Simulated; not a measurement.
# MgSe₂: what the fields show

```cif
data_structure
_symmetry_space_group_name_H-M 'P 1'
_symmetry_Int_Tables_number 1
_cell_length_a 6.0876
_cell_length_b 6.0876
_cell_length_c 3.9279
_cell_angle_alpha 90.000
_cell_angle_beta 90.000
_cell_angle_gamma 90.000
_cell_volume 145.56
loop_
_atom_site_label
_atom_site_type_symbol
_atom_site_fract_x
_atom_site_fract_y
_atom_site_fract_z
_atom_site_occupancy
Mg1 Mg 0.50000 0.50000 0.50000 1
Mg2 Mg 0.00000 0.00000 0.00000 1
Se1 Se 0.70492 0.70492 0.00000 1
Se2 Se 0.79508 0.20492 0.50000 1
Se3 Se 0.29508 0.29508 0.00000 1
Se4 Se 0.20492 0.79508 0.50000 1
```

Space group P4₂/mnm; a cell that goes back to a database of computed crystals (as listed there, or changed since), not necessarily the ambient phase; started from the MgH2-136 prototype, which need not be the ambient phase.

Level of theory: DFT, PBEsol, plane waves, PAW.

In a PAW calculation such maps are meaningful between the atoms, not at the nuclei.

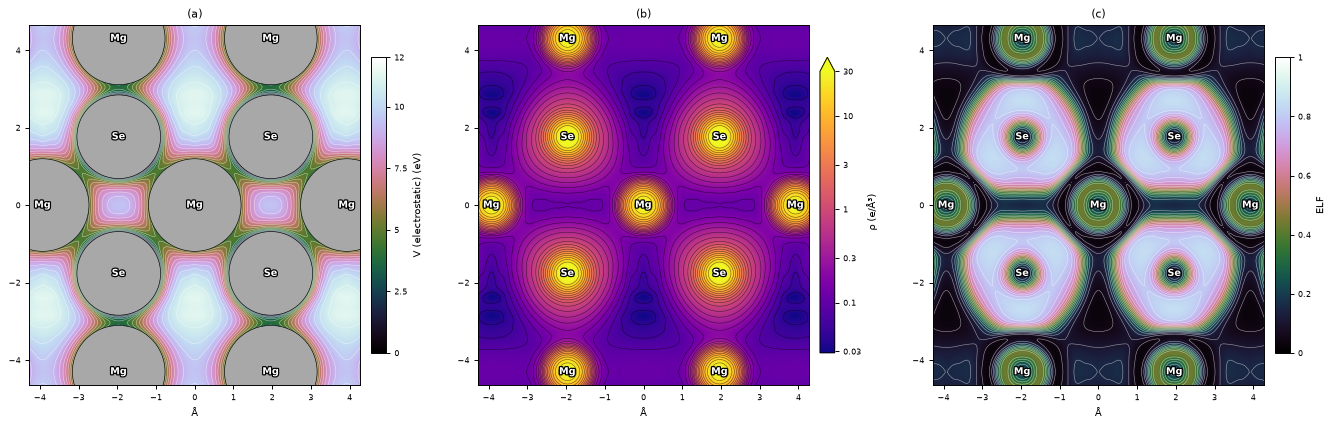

Figure 1. (a) electrostatic potential energy of an electron; (b) valence charge density (pseudo); (c) electron localisation function on the (11̄0) plane of the conventional cell. Grey discs cover the atomic cores in the potential map.

Q: What does the map show?

A:
- Atoms in the plane: Mg and Se.
- Mg–Se (2.54 Å): the density is about 0.34 e/Å³ at the midpoint; the ELF is about 0.75 at the midpoint (an ionic contact with no shared pair).
- Mg–Se (2.64 Å): the density is about 0.29 e/Å³ at the midpoint; the ELF is about 0.75 at the midpoint; a largely ionic contact.
- Between the atoms the lowest density in this plane is 0.03 e/Å³.
- Outside the cores the potential energy rises away from the atoms and is highest about 2.1 Å from the nearest atoms; its zero is arbitrary.

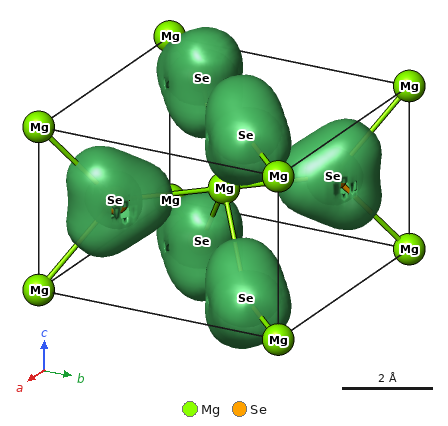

Figure 2. Isosurface of the ELF at 0.75 (green), seen at an oblique angle. Only the valence region is drawn (cores and ρ < 0.01 e/Å³ removed). Sticks mark near contacts.

Q: Identify the bonds, lone pairs and shells in this picture.

A: The ELF exceeds this value in four regions wrapped around Se (the valence shell of each), counted in one cell of 6 atoms. Any copies at cell faces, edges or corners count once.

The PBEsol relaxation behind this (6 atoms in its input) took 22 s on 2 threads of Intel Xeon Platinum 8488C (Sapphire Rapids), with a peak memory of 0.56 GiB. The command was `dft run input.yaml --threads 2 --pin off --max-ram 2211MiB --backend cpu --events-out ev --progress --plain --runs-dir out`. The host was shared, so the time is rough. The program was a development build.
